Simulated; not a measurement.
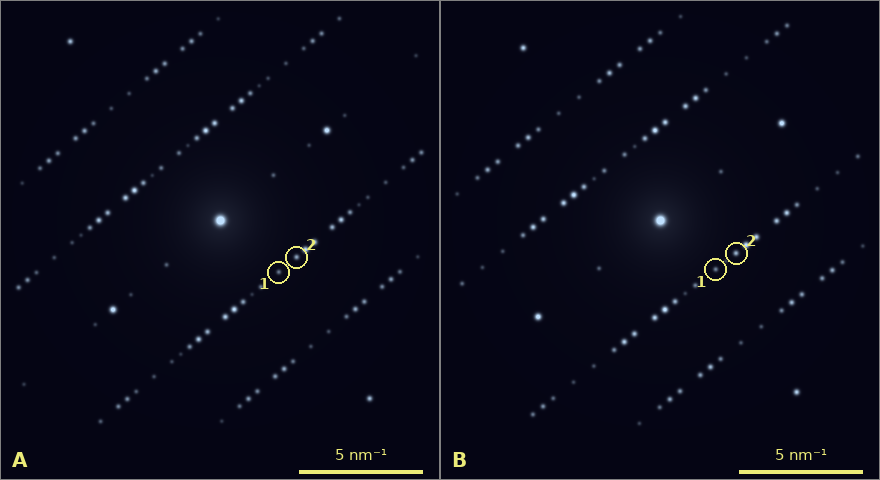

Kinematic electron diffraction patterns (200 kV, B = 0.5 Å², same scale) along [100] of the run's own cell, for the start and the end of one relaxation of TeRh with DFT PBE, scalar-relativistic, plane waves, PAW. k mesh 12×12×2. The start is a generated model structure, and the relaxation ends in the nearest stationary point of its symmetry, not necessarily the ground state. Spot 1 is 0 -1 -1 and spot 2 is 0 -1 -3 in both.

Start structure:

```yaml
crystal:
  lattice:
    - [3.87338, 0.00000, 0.00000]
    - [-1.93669, 3.35445, 0.00000]
    - [0.00000, 0.00000, 18.95120]
  atoms:
    - { symbol: Rh, position: [0.00000, 0.00000, 0.00000] }
    - { symbol: Te, position: [0.66667, 0.33333, 0.08333] }
    - { symbol: Rh, position: [0.33333, 0.66667, 0.16667] }
    - { symbol: Te, position: [0.00000, 0.00000, 0.25000] }
    - { symbol: Rh, position: [0.66667, 0.33333, 0.33333] }
    - { symbol: Te, position: [0.33333, 0.66667, 0.41667] }
    - { symbol: Rh, position: [0.00000, 0.00000, 0.50000] }
    - { symbol: Te, position: [0.33333, 0.66667, 0.58333] }
    - { symbol: Rh, position: [0.66667, 0.33333, 0.66667] }
    - { symbol: Te, position: [0.00000, 0.00000, 0.75000] }
    - { symbol: Rh, position: [0.33333, 0.66667, 0.83333] }
    - { symbol: Te, position: [0.66667, 0.33333, 0.91667] }
```

Which pattern belongs to the start structure, and which to the relaxed one?

Answer. B is the start: its cell gives d(1) = 3.303 Å, d(2) = 2.963 Å and an angle of 17.9°. A is the relaxed structure, with d(1) = 3.130 Å (-5.3 %), d(2) = 2.887 Å (-2.6 %) and 15.7°.

Summarise the relaxation behind the change.

Answer. The volume changed by -0.8 % to 20.36 Å³ an atom; with the mean shift removed, the atoms moved by up to 0.05 Å relative to the cell; the space group stayed P6_3/mmc (No. 194); the free energy fell by 28 meV an atom. Relaxed cell: a = 3.654 Å, b = 3.654 Å, c = 21.135 Å, α = 90.00°, β = 90.00°, γ = 120.00°.

Cost: the PBE cell relaxation behind this (12 atoms in its input) took 9.1 min on one thread of Intel Xeon 6975P-C (Granite Rapids), with a peak memory of 1.1 GiB. Command: `dft run input.yaml --threads 1 --pin off --max-ram 2560MiB --backend cpu --events-out ev --progress --plain --runs-dir out`. The host was shared, so the time is rough. The program was a development build.
